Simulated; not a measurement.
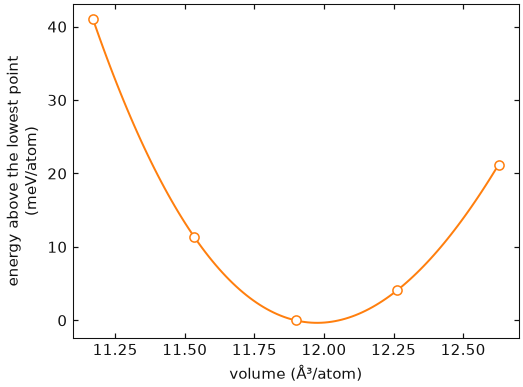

The picture above shows the energy above the lowest point against volume for ZrO, space group Fm-3m (No. 225) (one of a set of cubic test structures, which need not be the stable phase).

Calculation (development build): equation of state of a cubic crystal from periodic Kohn-Sham density functional theory without spin, third-order Birch-Murnaghan fit to the free energies; pressure corrected for the finite basis. Level: r2SCAN.

- structure type: rock salt
- atoms in cell: 2
- space group number: 225
- lattice centring: face-centred primitive
- k mesh: 13×13×13
- occupation method: Fermi–Dirac
- occupation width: 0.1 eV
- wave cutoff: 1050 eV
- datasets: hand-made PAW
- density tolerance: 1e−09 eV
- bands: 13
- density cutoff ratio: 5
- search for lower states: default
- xc grid level: 2

From this curve and the settings, what does the calculation give for the pressure at the same points?

The pressure falls from 17.6 GPa at volume 11.17 Å³/atom to −10.1 GPa at 12.63 Å³/atom, and changes sign near 11.98 Å³/atom.

```csv
volume (Å³/atom),pressure (GPa)
11.17,17.6
11.53,8.8
11.90,1.4
12.26,-4.8
12.63,-10.1
```

Limits of the calculation: cubic model structure, not the ambient form.
